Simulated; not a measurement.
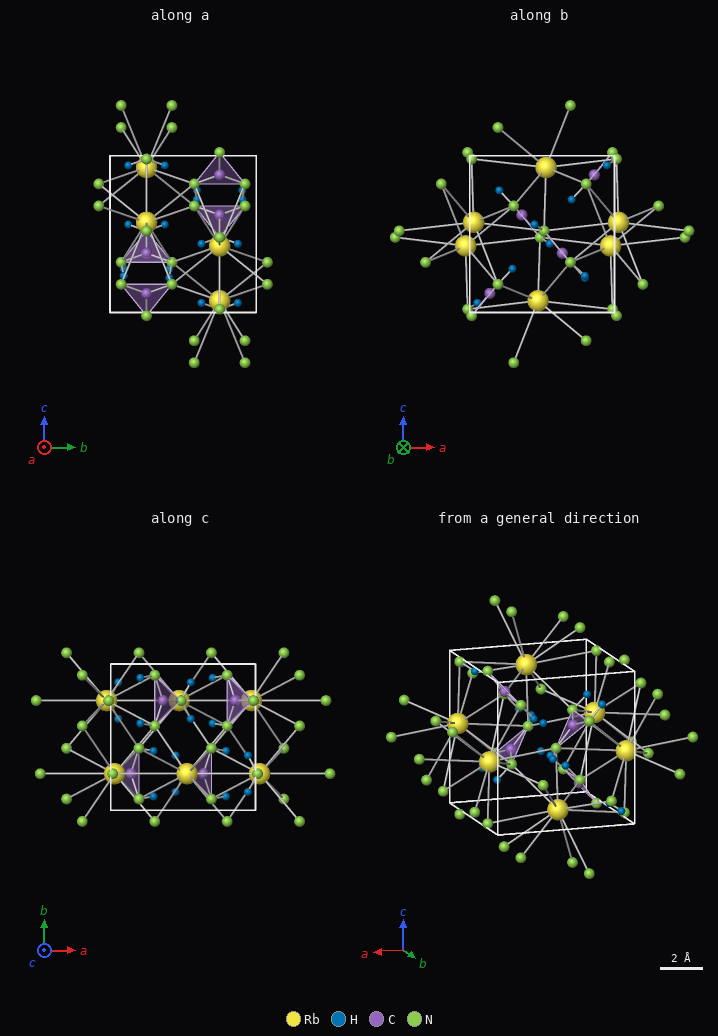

Polyhedral representation of a periodic structure, projected along the a axis, along the b axis, along the c axis and from a general direction. The lines enclose the unit cell; boundary atoms appear with their images. Some neighbours outside the box are added.

Size of the cell: a = 6.94 Å, b = 7.00 Å, c = 7.51 Å, α = 90.00°, β = 90.00°, γ = 90.00°.

The composition is RbH$_{4}$CN$_{3}$.

Describe the environment of the C atoms.

Each C has three N in a distorted trigonal planar arrangement at about 1.3 Å.

What is the coordination of H?

Each H has one N at about 1.0 Å.

Is the bonded network molecular, chain-like, layered or three-dimensional?

With all bonds counted the structure is a three-dimensional framework. Leaving out the bonds to Rb, what remains is separate H4CN3 groups.

How do the coordination polyhedra connect to each other, and what are they?

The polyhedra are CN3 triangles; they share no atoms with one another.

The starting point was a measured structure from the Crystallography Open Database. The cell was then strained or its atoms displaced on purpose. It was run through an electronic-structure code as a DFT input.

At this level of theory the cell isn't at rest (force components up to 2.5 eV/Å), so its distances can differ from those at equilibrium, the more so the softer the solid.

Time and hardware: the run behind this (36 atoms in its input) needed 96 s (wall time) on one thread (processor not recorded). Command: `dft run input.yaml --threads 1 --pin off --max-ram 3072MiB --backend cpu --events-out ev --progress --plain --runs-dir out`. The program was a development build.
